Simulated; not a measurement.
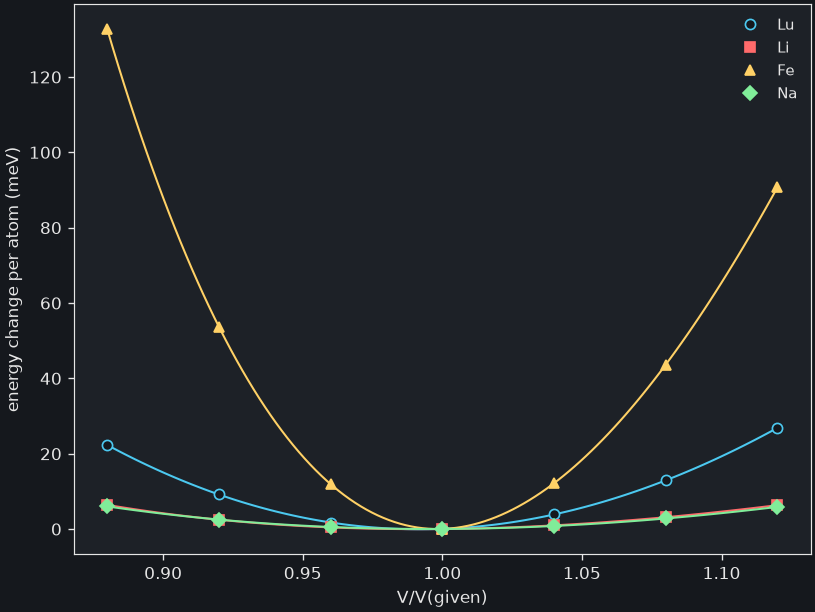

The figure shows the energy change per atom against V/V(given), with one curve for each element, for Fe, Li, Lu and Na (all in space group Fd-3m (No. 227)).

Computed with an electronic-structure code: plane-wave DFT, scalar-relativistic PAW made under PBE with cores redone for the functional, no dispersion; the given relaxed cell is scaled uniformly, energy at zero smearing counts from the unscaled cell, pressure at the given Fermi-Dirac smearing is positive in compression. Level: r2SCAN, no spin polarisation.

- wave cutoff: 500 eV
- smearing width: 0.1 eV

Settings that differ: Lu: k mesh 8×8×8; Li: k mesh 10×10×10; Fe: k mesh 13×13×13; Na: k mesh 8×8×8; V(given) differs: Lu 49.95 Å³/atom, Li 26.17 Å³/atom, Fe 13.93 Å³/atom, Na 55.52 Å³/atom.

Tabulate the plotted points.

Lu:
```csv
V/V(given),energy change per atom (meV)
0.88,22.26
0.92,9.23
0.96,1.67
1.00,0.00
1.04,3.89
1.08,12.94
1.12,26.81
```

Li:
```csv
V/V(given),energy change per atom (meV)
0.88,6.40
0.92,2.46
0.96,0.42
1.00,0.00
1.04,0.96
1.08,3.13
1.12,6.33
```

Fe:
```csv
V/V(given),energy change per atom (meV)
0.88,133
0.92,54
0.96,12
1.00,0
1.04,12
1.08,44
1.12,91
```

Na:
```csv
V/V(given),energy change per atom (meV)
0.88,5.99
0.92,2.50
0.96,0.53
1.00,0.00
1.04,0.80
1.08,2.80
1.12,5.86
```

Note: held non-magnetic: a magnetic state may lie lower (Fe).

Time and hardware: 28 timed runs behind this (r2SCAN equation of state; inputs of 2 atoms) took 3.1 to 35 s of wall time each (median 10 s), on one thread of Intel Xeon Platinum 8259CL (Skylake/Cascade Lake). Launch command: `dft run input.yaml --threads 1 --pin off --max-ram 3584MiB --backend cpu --events-out ev --progress --plain --runs-dir out`. The hosts were shared with other jobs. The program was a development build.
